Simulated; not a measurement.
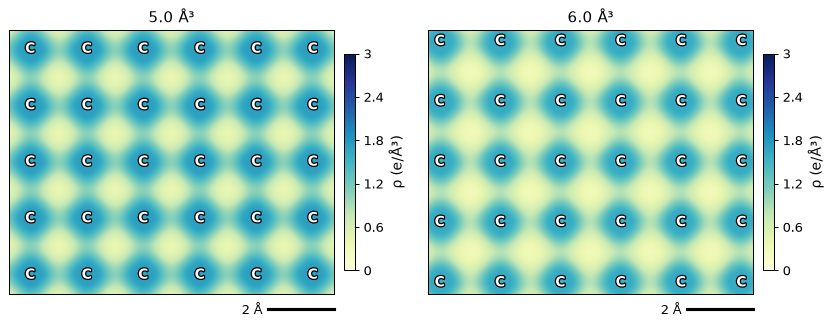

C. The valence pseudo-density of cells scaled evenly to different volumes (given per atom above each panel), on the (010) plane of each (indices in the axes of the cell below), at one length scale and on one colour scale.

A generated structure, not necessarily the stable one.

Theory: DFT, PBEsol, plane waves (420 eV) with PAW, scalar-relativistic.

Core electrons are frozen (PAW), and the valence fields are smoothed inside the atomic spheres.

The largest cell:

```
C
1.0
     1.82253    0.00000    0.00000
     0.00000    1.82253    0.00000
     0.00000    0.00000    1.82253
C
1
Cartesian
  0.0000 0.0000 0.0000
```

| volume (Å³/atom) | C–C contact in the plane (Å) | ρ at its midpoint (e/Å³) | pressure (GPa) | 
| --- | --- | --- | --- |
| 4.97 | 1.707 | 1.076 | 37.8 | 
| 5.41 | 1.755 | ? | ? | 
| 6.05 | 1.823 | 0.850 | −28.7 | 

> What values belong in the row with question marks?

Over the known rows ln ρ falls by 2.03 per Å of C–C distance (the line through the two), which gives 0.976 e/Å³ at 1.755 Å; the calculation gives 0.976 e/Å³. For the pressure, a straight line in volume between the neighbouring rows gives 10.7 GPa; the calculation gives 4.1, lower because pressure rises ever faster on compression.

Run times: 3 timed runs behind this (PBEsol equation of state) took 1.1 to 1.3 s of wall time each, on 2 threads of Arm Neoverse N1. The hosts were shared, and the program was a development build.
